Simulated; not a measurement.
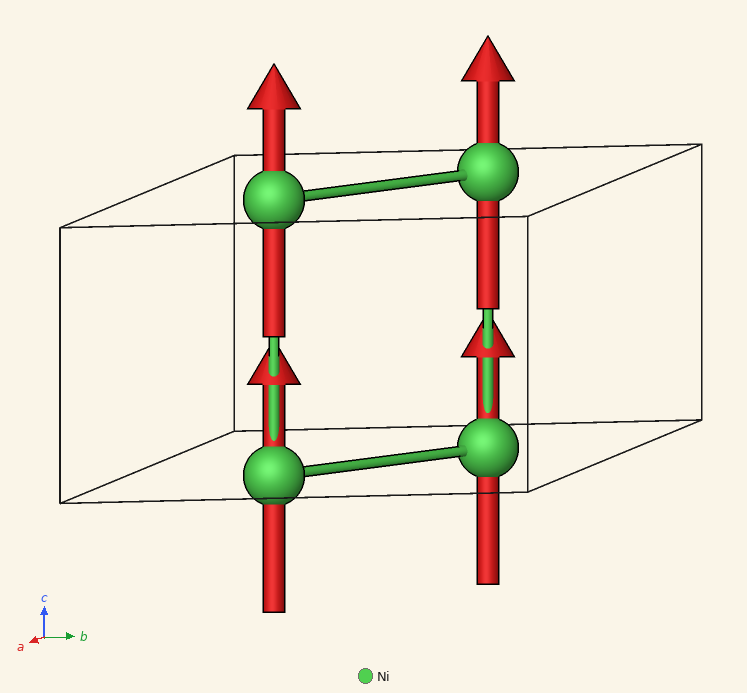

Ball-and-stick representation of a periodic structure, projected slightly off an axis. One simulation cell is outlined, and atoms on its boundary appear in each equivalent place. Arrows are the site magnetic moments above 0.25 μB; longer means larger, and red and blue are up and down (without spin-orbit coupling the axis itself is arbitrary).

This is the state reached for Ni. The numbers come from an electronic-structure code, DFT PBE, scalar-relativistic, plane waves, PAW, using an energy cutoff of 420 eV, k-points on an 18×18×24 grid, Gaussian smearing of 0.1 eV, collinear spins.

Characterise the magnetic order.

Answer. Ferromagnetic (within this cell). Site moments: 2 Ni +0.7 μB. The net spin moment of the whole cell is 1.3 μB.

The structure was taken from a textbook structure type filled with this element (whether it is the usual form wasn't checked). The geometry is the end of a relaxation with DFT PBE, scalar-relativistic, plane waves, PAW.

The PBE cell relaxation behind this (2 atoms in its input) took 2 min (wall time) on one thread (processor not recorded). The program was a development build.
